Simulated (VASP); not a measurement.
## Run report: Zn$_{2}$Ga$_{2}$O$_{3}$, geometry relaxation (part 5 of 5)

The same run, continued: Zn$_{2}$Ga$_{2}$O$_{3}$ (P-3m1, 7 atoms in the cell); Kohn-Sham DFT of a periodic cell, PBE, VASP PAW PBE potentials, recommended, no spin polarisation (VASP 6.6.1); cutoff 520 eV, 3×3×3 k-mesh, Gaussian smearing of 0.15 eV. The structure was made by a generator; it need not be a known phase.

Geometry of the input (Å; fractional positions):
```
5.2991  0.0000  0.0000
-2.6495  4.5891  0.0000
0.0000  0.0000  4.6820
Zn 0.0000  0.0000  0.0000
Zn 0.0000  0.0000  0.5000
Ga 0.3333  0.6667  0.3916
Ga 0.6667  0.3333  0.6084
O  0.5000  0.0000  0.0000
O  -0.0000  0.5000  0.0000
O  0.5000  0.5000  0.0000
```

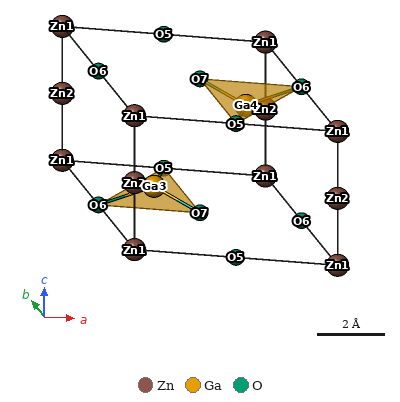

Figure 1. The geometry at step 15 of the log (polyhedral view of the cell of the calculation, seen at an oblique angle; polyhedra are completed across the faces of the cell; atoms are numbered from 1 in the order of the input).

### Trajectory as extended XYZ, continued
```
7
Lattice="5.4424 0.0000 -0.0000 -2.7212 4.7132 -0.0000 -0.0000 -0.0000 5.0169" Properties=species:S:1:pos:R:3:forces:R:3 step=10 energy=-25.91999
Zn    0.0000    0.0000    0.0000    0.0000   0.0000   0.0000
Zn    0.0000    0.0000    2.5084    0.0000   0.0000   0.0000
Ga    0.0000    3.1421    0.8798    0.0000   0.0000  -0.7587
Ga    2.7212    1.5711    4.1371    0.0000   0.0000   0.7587
O     2.7212    0.0000    0.0000    0.0000   0.0000   0.0000
O    -1.3606    2.3566    0.0000    0.0000   0.0000   0.0000
O     1.3606    2.3566    0.0000    0.0000   0.0000   0.0000
7
Lattice="6.0119 -0.0000 -0.0000 -3.0059 5.2064 -0.0000 -0.0000 -0.0000 4.5808" Properties=species:S:1:pos:R:3:forces:R:3 step=11 energy=-27.42685
Zn    0.0000    0.0000    4.5808    0.0000   0.0000   0.0000
Zn    0.0000    0.0000    2.2904    0.0000   0.0000   0.0000
Ga    0.0000    3.4709    0.4715    0.0000   0.0000  -0.9063
Ga    3.0059    1.7355    4.1093    0.0000   0.0000   0.9063
O     3.0059    0.0000    4.5808    0.0000   0.0000   0.0000
O    -1.5030    2.6032    4.5808    0.0000   0.0000   0.0000
O     1.5030    2.6032    4.5808    0.0000   0.0000   0.0000
7
Lattice="6.1874 -0.0000 -0.0000 -3.0937 5.3584 -0.0000 -0.0000 -0.0000 4.4464" Properties=species:S:1:pos:R:3:forces:R:3 step=12 energy=-27.38556
Zn    0.0000    0.0000    0.0000    0.0000   0.0000   0.0000
Zn    0.0000    0.0000    2.2232    0.0000   0.0000   0.0000
Ga    0.0000    3.5723    0.3490    0.0000   0.0000  -0.7613
Ga    3.0937    1.7861    4.0975    0.0000   0.0000   0.7613
O     3.0937    0.0000    0.0000    0.0000   0.0000   0.0000
O    -1.5468    2.6792    0.0000    0.0000   0.0000   0.0000
O     1.5468    2.6792    0.0000    0.0000   0.0000   0.0000
7
Lattice="6.0744 -0.0000 -0.0000 -3.0372 5.2605 -0.0000 -0.0000 -0.0000 4.5330" Properties=species:S:1:pos:R:3:forces:R:3 step=13 energy=-27.44962
Zn    0.0000    0.0000    0.0000    0.0000   0.0000   0.0000
Zn    0.0000    0.0000    2.2665    0.0000   0.0000   0.0000
Ga    0.0000    3.5070    0.4293    0.0000   0.0000  -0.9292
Ga    3.0372    1.7535    4.1037    0.0000   0.0000   0.9292
O     3.0372    0.0000    0.0000    0.0000   0.0000   0.0000
O    -1.5186    2.6303    0.0000    0.0000   0.0000   0.0000
O     1.5186    2.6303    0.0000    0.0000   0.0000   0.0000
7
Lattice="6.1436 -0.0000 -0.0000 -3.0718 5.3205 -0.0000 -0.0000 -0.0000 4.5373" Properties=species:S:1:pos:R:3:forces:R:3 step=14 energy=-27.53125
Zn    0.0000    0.0000    0.0000    0.0000   0.0000   0.0000
Zn    0.0000    0.0000    2.2686    0.0000   0.0000   0.0000
Ga    0.0000    3.5470    0.3550    0.0000   0.0000  -0.6835
Ga    3.0718    1.7735    4.1823    0.0000   0.0000   0.6835
O     3.0718    0.0000    0.0000    0.0000   0.0000   0.0000
O    -1.5359    2.6603    0.0000    0.0000   0.0000   0.0000
O     1.5359    2.6603    0.0000    0.0000   0.0000   0.0000
7
Lattice="6.1920 -0.0000 -0.0000 -3.0960 5.3624 -0.0000 -0.0000 -0.0000 4.5403" Properties=species:S:1:pos:R:3:forces:R:3 step=15 energy=-27.55685
Zn    0.0000    0.0000    4.5403    0.0000   0.0000   0.0000
Zn    0.0000    0.0000    2.2701    0.0000   0.0000   0.0000
Ga    0.0000    3.5749    0.3031    0.0000   0.0000  -0.5562
Ga    3.0960    1.7875    4.2372    0.0000   0.0000   0.5562
O     3.0960    0.0000    4.5403    0.0000   0.0000   0.0000
O    -1.5480    2.6812    4.5403    0.0000   0.0000   0.0000
O     1.5480    2.6812    4.5403    0.0000   0.0000   0.0000
7
Lattice="6.1405 -0.0000 -0.0000 -3.0702 5.3178 -0.0000 -0.0000 -0.0000 4.6110" Properties=species:S:1:pos:R:3:forces:R:3 step=16 energy=-27.69114
Zn    0.0000    0.0000    0.0000    0.0000   0.0000   0.0000
Zn    0.0000    0.0000    2.3055    0.0000   0.0000   0.0000
Ga    0.0000    3.5452    0.2538    0.0000   0.0000  -0.2512
Ga    3.0702    1.7726    4.3572    0.0000   0.0000   0.2512
O     3.0702    0.0000    0.0000    0.0000   0.0000   0.0000
O    -1.5351    2.6589    0.0000    0.0000   0.0000   0.0000
O     1.5351    2.6589    0.0000    0.0000   0.0000   0.0000
7
Lattice="6.1097 -0.0000 -0.0000 -3.0549 5.2912 -0.0000 -0.0000 -0.0000 4.6532" Properties=species:S:1:pos:R:3:forces:R:3 step=17 energy=-27.72565
Zn    0.0000    0.0000    4.6532    0.0000   0.0000   0.0000
Zn    0.0000    0.0000    2.3266    0.0000   0.0000   0.0000
Ga    0.0000    3.5275    0.2241    0.0000   0.0000  -0.0748
Ga    3.0549    1.7637    4.4291    0.0000   0.0000   0.0748
O     3.0549    0.0000    4.6532    0.0000   0.0000   0.0000
O    -1.5274    2.6456    4.6532    0.0000   0.0000   0.0000
O     1.5274    2.6456    4.6532    0.0000   0.0000   0.0000
7
Lattice="6.0963 -0.0000 -0.0000 -3.0482 5.2796 -0.0000 -0.0000 -0.0000 4.6716" Properties=species:S:1:pos:R:3:forces:R:3 step=18 energy=-27.73037
Zn    0.0000    0.0000    0.0000    0.0000   0.0000   0.0000
Zn    0.0000    0.0000    2.3358    0.0000   0.0000   0.0000
Ga    0.0000    3.5197    0.2111    0.0000   0.0000  -0.0257
Ga    3.0482    1.7599    4.4605    0.0000   0.0000   0.0257
O     3.0482    0.0000    0.0000    0.0000   0.0000   0.0000
O    -1.5241    2.6398    0.0000    0.0000   0.0000   0.0000
O     1.5241    2.6398    0.0000    0.0000   0.0000   0.0000
7
Lattice="6.1257 -0.0000 -0.0000 -3.0629 5.3050 -0.0000 -0.0000 -0.0000 4.7406" Properties=species:S:1:pos:R:3:forces:R:3 step=19 energy=-27.76476
Zn    0.0000    0.0000    4.7406    0.0000   0.0000   0.0000
Zn    0.0000    0.0000    2.3703    0.0000   0.0000   0.0000
Ga    0.0000    3.5367    0.1929    0.0000   0.0000  -0.0573
Ga    3.0629    1.7683    4.5478    0.0000   0.0000   0.0573
O     3.0629    0.0000    4.7406    0.0000   0.0000   0.0000
O    -1.5314    2.6525    4.7406    0.0000   0.0000   0.0000
O     1.5314    2.6525    4.7406    0.0000   0.0000   0.0000
7
Lattice="6.1549 -0.0000 -0.0000 -3.0775 5.3303 -0.0000 -0.0000 -0.0000 4.8092" Properties=species:S:1:pos:R:3:forces:R:3 step=20 energy=-27.77245
Zn    0.0000    0.0000    0.0000    0.0000   0.0000   0.0000
Zn    0.0000    0.0000    2.4046    0.0000   0.0000   0.0000
Ga    0.0000    3.5535    0.1745    0.0000   0.0000  -0.0775
Ga    3.0775    1.7768    4.6347    0.0000   0.0000   0.0775
O     3.0775    0.0000    0.0000    0.0000   0.0000   0.0000
O    -1.5387    2.6652    0.0000    0.0000   0.0000   0.0000
O     1.5387    2.6652    0.0000    0.0000   0.0000   0.0000
```

### Summary

- outcome: converged
- space group (tolerance 0.01 Å): P-3m1 (164)
- electrons treated: 68
- free energy: −27.7724 eV
- gap on the k-point mesh: none (metallic)
- pressure: −0.27 GPa
- final volume: 157.78 Å³
- largest force (length of the vector) at the end: 0.077 eV/Å
- final cell: a = 6.155 Å, b = 6.155 Å, c = 4.809 Å, α = 90.00°, β = 90.00°, γ = 120.00°
- hardware: 1 thread of Intel Xeon (Sapphire Rapids), 128 GiB of memory available, shared host
- wall time: 5.1 min
- peak memory: 0.18 GiB

The volume changed by more than 5 % on the plane waves of the start, so the result carries a basis error; a second relaxation from the end is advised.
